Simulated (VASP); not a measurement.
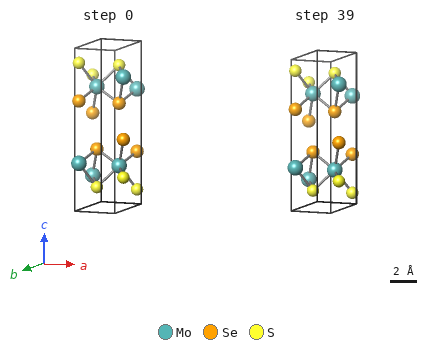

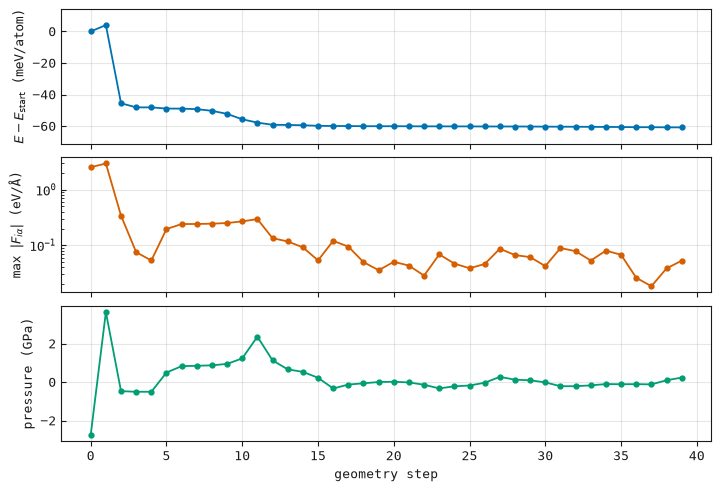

First and last geometry of a relaxation of a crystal of MoSeS (a generated structure, set up in P-3m1), with the history of the run. A ball-and-stick model of the cell of the calculation, seen from a free direction.

The run lets cell and atoms move.

These are results of Kohn-Sham DFT of a periodic cell, LDA, VASP PAW LDA potentials, recommended (VASP 6.6.1), not measurements.

Input file:
```
ALGO = Fast
EDIFF = 1E-6
EDIFFG = -0.01
ENCUT = 300
GGA = CA
IBRION = 2
ISIF = 3
ISMEAR = 0
KPAR = 2
LASPH = True
LCHARG = False
LREAL = False
LWAVE = False
NELM = 100
NSW = 40
PREC = Accurate
SIGMA = 0.02
```

Run as
```bash
cat potpaw_LDA.64/Mo_sv/POTCAR potpaw_LDA.64/Se/POTCAR potpaw_LDA.64/S/POTCAR > POTCAR
mpirun -np 2 vasp_std > vasp.out
```

Read the history and describe the run.

The relaxation stopped without meeting its thresholds, so the last structure isn't shown to be converged. The largest moves relative to the cell, 0.17 Å, are those of S atoms. By element the largest moves are S 0.17 Å, Mo 0.13 Å, Se 0.09 Å. The volume changes by −10.7 %, with a = b 3.242 → 3.179 Å (−1.9 %), c 13.587 → 12.617 Å (−7.1 %). Some distances before and after: Mo–S 2.455 → 2.383 Å, Mo–Se 2.455 → 2.499 Å. Among the angles between lasting bonds that change: Mo–Se–Mo 82.6° → 79.0°, Se–Mo–Se 82.6° → 79.0°. The space group stays P-3m1 (No. 164). After 39 geometry steps the energy has fallen by 60.8 meV per atom. The largest force component goes from 2.5 to 0.053 eV/Å. The pressure goes from −2.74 to 0.23 GPa. At step 1 the optimiser overshot: the energy rose above the start, and later steps came back. The volume changes by over a tenth within one run on a fixed set of plane waves, so the end point should be relaxed again from the new cell.

```tsv
step	E − E(0), meV/atom	largest force component, eV/Å	pressure, GPa	volume, Å³/atom
0	0.00	2.5375	-2.74	20.612
1	4.00	2.9630	3.64	19.575
2	-45.54	0.3419	-0.47	20.091
3	-48.13	0.0752	-0.50	19.913
4	-48.16	0.0533	-0.50	19.895
5	-48.90	0.1960	0.50	19.686
6	-48.93	0.2413	0.83	19.621
7	-49.28	0.2420	0.85	19.587
8	-50.31	0.2450	0.87	19.487
9	-52.28	0.2517	0.95	19.285
10	-55.69	0.2695	1.23	18.883
12	-59.17	0.1345	1.13	18.084
13	-59.27	0.1173	0.66	18.086
15	-59.83	0.0536	0.23	18.219
16	-59.93	0.1201	-0.33	18.412
18	-60.06	0.0499	-0.06	18.362
19	-60.09	0.0356	0.00	18.378
21	-60.12	0.0432	-0.02	18.395
22	-60.18	0.0285	-0.14	18.425
24	-60.19	0.0469	-0.22	18.454
25	-60.21	0.0387	-0.18	18.452
27	-60.25	0.0869	0.27	18.443
28	-60.26	0.0667	0.12	18.446
30	-60.36	0.0423	-0.02	18.477
31	-60.40	0.0892	-0.22	18.523
33	-60.49	0.0532	-0.17	18.526
34	-60.54	0.0803	-0.10	18.530
36	-60.70	0.0261	-0.11	18.487
37	-60.71	0.0184	-0.12	18.475
39	-60.82	0.0529	0.23	18.409
```

Limits of the set-up: layers or molecules are held without a dispersion correction, so any spacing between them is unreliable.

Timing: the LDA cell relaxation behind this (6 atoms in its input) lasted 5.7 min of wall time on 2 MPI ranks of Intel Xeon Platinum 8175M (Skylake/Cascade Lake). The host was shared, so the time is rough.
